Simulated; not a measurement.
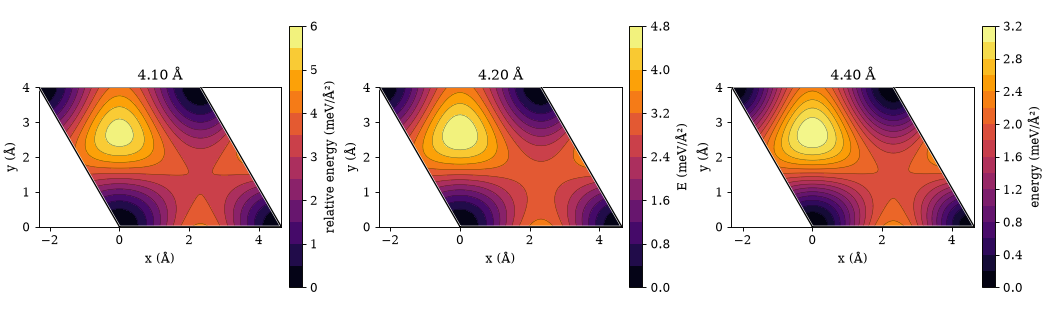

Three maps of one series, each from its own lowest grid point and on its own colour scale; the layer distance changes from map to map. A bilayer of two InSb sheets of the honeycomb type (4 atoms in the cell). The upper layer of a bilayer is slid over the lower one; relaxed at each slide: nothing; the origin of the map has Sb4 above In1. Places are given modulo a cell vector. The map is drawn in real space over the plane of the slide. Grid: 9 × 9 points. Energies are in meV/Å², from the lowest grid point. At a held distance the lowest stacking need not be the one that binds best once the distance relaxes. These are results of DFT PBE+D3(BJ), scalar-relativistic, plane waves, PAW, not measurements. Settings: cutoff 420 eV, k-mesh 6×6×1, gaussian smearing 0.05 eV, no spin polarisation.

Drawn: filled contours, the outline of one cell of the plane. Between grid points the surface is interpolated.

The span runs from the lowest to the highest grid point; passes are read from the interpolated surfaces.

| layer distance | lowest grid point | span (meV/Å²) | easiest pass (meV/Å²) |
| --- | --- | --- | --- |
| 4.10 Å | Sb above In | 5.8 | 3.5 |
| 4.20 Å | Sb above In | 4.7 | 2.9 |
| 4.40 Å | Sb above In | 3.2 | 2 |

### One more map of the series was computed, for the layer distance 3.85 Å. What do you expect for it?

A straight line of ln(span) against the layer distance through the 3 maps has the slope −2.0 per Å (a decay length of 0.50 Å) and gives 9.53 meV/Å² at 3.85 Å. The computed span is 9.27 meV/Å², below the fit by 3 %. The lowest grid point is Sb above In, as for 4.10 Å, 4.20 Å and 4.40 Å. The easiest pass out of the lowest well is about 5.4 meV/Å².

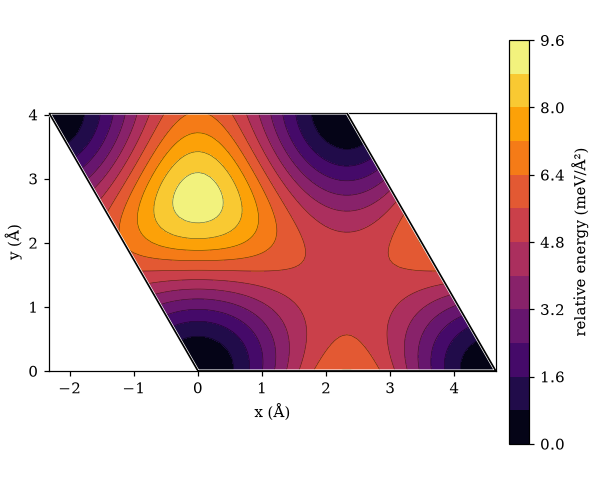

The map for 3.85 Å.

PAW datasets: the set soft_1.

Run times: 4 timed runs behind this (inputs of 4 atoms) needed 2 to 5.7 min of wall time each, on one thread of various AMD EPYC, Arm Neoverse and Intel Xeon processors. Launch command: `dft run input.yaml --threads 1 --pin off --max-ram 3072MiB --backend cpu --events-out ev --progress --plain --runs-dir out`. The hosts were shared, so the times are rough. The program was a development build.
